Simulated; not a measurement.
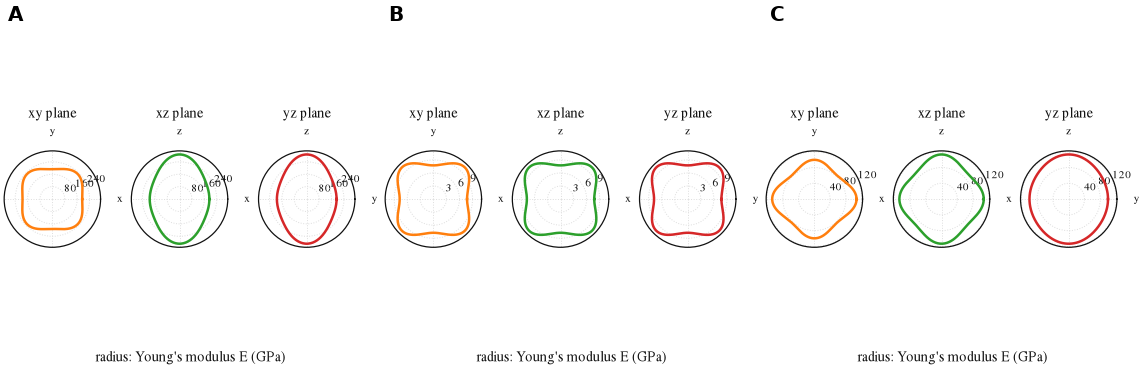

Each panel shows the Young's modulus as a function of direction in the xy, xz and yz planes for one of these solids: B₂O₃, I2_13 (No. 199), 16.5 Å³/atom, ions relaxed; GaN, P4_2/mnm (No. 136), 12.3 Å³/atom, ions relaxed; Ge, Cmmm (No. 65), 24.5 Å³/atom, ions relaxed.

How it was computed, with an electronic-structure code: elastic stress-strain coefficients at zero temperature from small strains of the given cell, Voigt order xx yy zz yz xz xy, Cartesian axes of the cell vectors; plane waves with PAW datasets, Γ-centred k mesh. Level: PBE, no spin polarisation.

**Match the panels to the solids.**

A is GaN (E along x, y, z: 192, 192, 288 GPa); B is B₂O₃ (E along x, y, z: 7.74, 7.74, 7.74 GPa); C is Ge (E along x, y, z: 107, 99.5, 113 GPa).

For Ge, limits of the calculation: a crossing between the sampled k points may be missed.

Run times: 3 timed runs behind this (PBE elastic-constant; inputs of 8 to 10 atoms) took 3 to 16 min of wall time each, on 4 threads of Arm Neoverse V1 or Arm Neoverse V2. The hosts were shared with other jobs. The program was a development build.
